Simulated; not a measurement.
Si (Im-3m, No. 229): the geometry given to an electronic-structure calculation, possibly off equilibrium; the starting structure was generated, so it need not be a known form of this composition.

```
Si
1.0
     3.20378    0.00000    0.00000
     0.00000    3.20378    0.00000
     0.00000    0.00000    3.20378
Si
2
Direct
  0.00000 0.00000 0.00000
  0.50000 0.50000 0.50000
```

Question: What will a Z-contrast image along [001] show? Simulation: incoherent imaging, intensity Z^1.7 per atom, probe width 1.30 Å, thin sample. Shot noise was added.

Answer: The columns repeat on a square net with a repeat of 2.27 Å (plane group p4mm). All columns are alike (Si). The shortest distance between visible columns is 2.27 Å in projection. Along the beam the structure repeats every 3.20 Å (by the cell; the image doesn't show it).

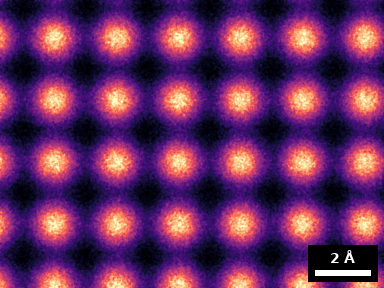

The simulated image.

The run behind this needed 2 s of wall time on 2 threads of AMD EPYC 7R43 (Zen 3). The host was shared, and the program was a development build.
